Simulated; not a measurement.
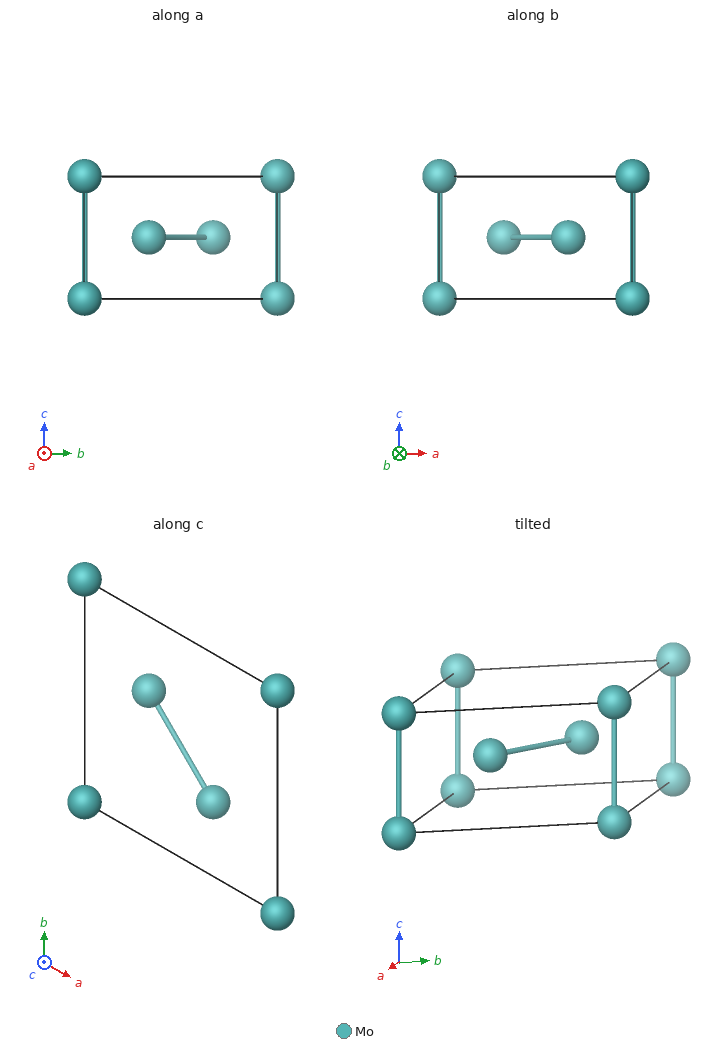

We look at a ball-and-stick model of the crystal along the a axis, along the b axis, along the c axis and slightly off an axis. The conventional unit cell is drawn as a box.

Lattice parameters: a = 4.4738 Å, b = 4.4738 Å, c = 2.4561 Å, α = 90.000°, β = 90.000°, γ = 120.000°.

**Convert the drawing into a CIF in P1 with every atom of the cell.**

```cif
data_structure
_symmetry_space_group_name_H-M 'P 1'
_symmetry_Int_Tables_number 1
_cell_length_a 4.4738
_cell_length_b 4.4738
_cell_length_c 2.4561
_cell_angle_alpha 90.000
_cell_angle_beta 90.000
_cell_angle_gamma 120.000
_cell_volume 42.57
loop_
_atom_site_label
_atom_site_type_symbol
_atom_site_fract_x
_atom_site_fract_y
_atom_site_fract_z
_atom_site_occupancy
Mo1 Mo 0.0000 0.0000 0.0000 1
Mo2 Mo 0.3333 0.6667 0.5000 1
Mo3 Mo 0.6667 0.3333 0.5000 1
```

Origin of the cell: a structure type filled with this element by a generator (whether the element takes this form wasn't checked). Earlier steps of the study may have refined or changed the cell and positions. An electronic-structure calculation with the program was run on it.

At this level of theory the cell isn't at rest (compressed, at 40 GPa), so its distances can differ from those at equilibrium, the more so the softer the solid.

Run time: the PBE equation of state behind this (3 atoms in its input) took 8 s of wall time on one thread (processor not recorded). The program was a development build.
